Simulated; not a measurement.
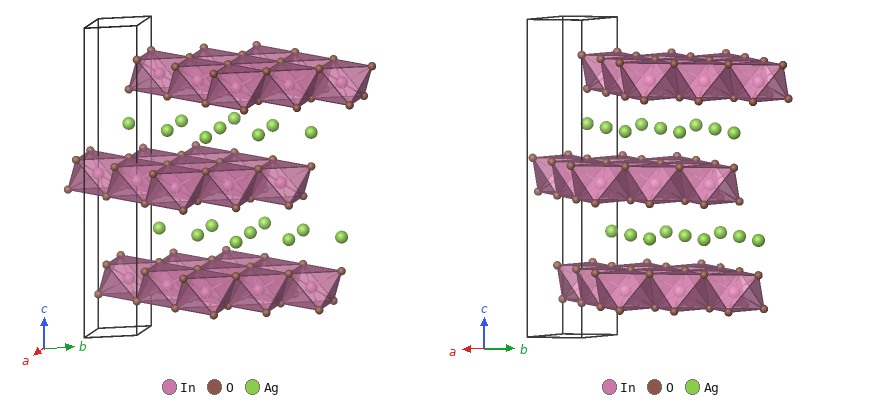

Polyhedra are drawn about In (bonds: In–O below 2.5 Å); other atoms are plain spheres. Two views of the same piece.

InAgO2 (space group R-3m, No. 166). Coordinates: the input geometry of an electronic-structure calculation (not necessarily at equilibrium); the starting structure was generated, so it need not be a known form of this composition.

Sharing among the drawn polyhedra:

| site | polyhedron | corner-sharing neighbours | edge-sharing | face-sharing | bond (Å) |
| --- | --- | --- | --- | --- | --- |
| In | InO6 octahedron | 0 | 6 | 0 | 2.18 |

They form layers of edge-sharing octahedra parallel to (001). Their corner atoms also have Ag as close neighbours (those links are not drawn).

Timing: the PBE dynamics run behind this (4 atoms in its input) took 50 s of wall time on 4 threads of Arm Neoverse N1. The host was shared, so the time is rough. The program was a development build.
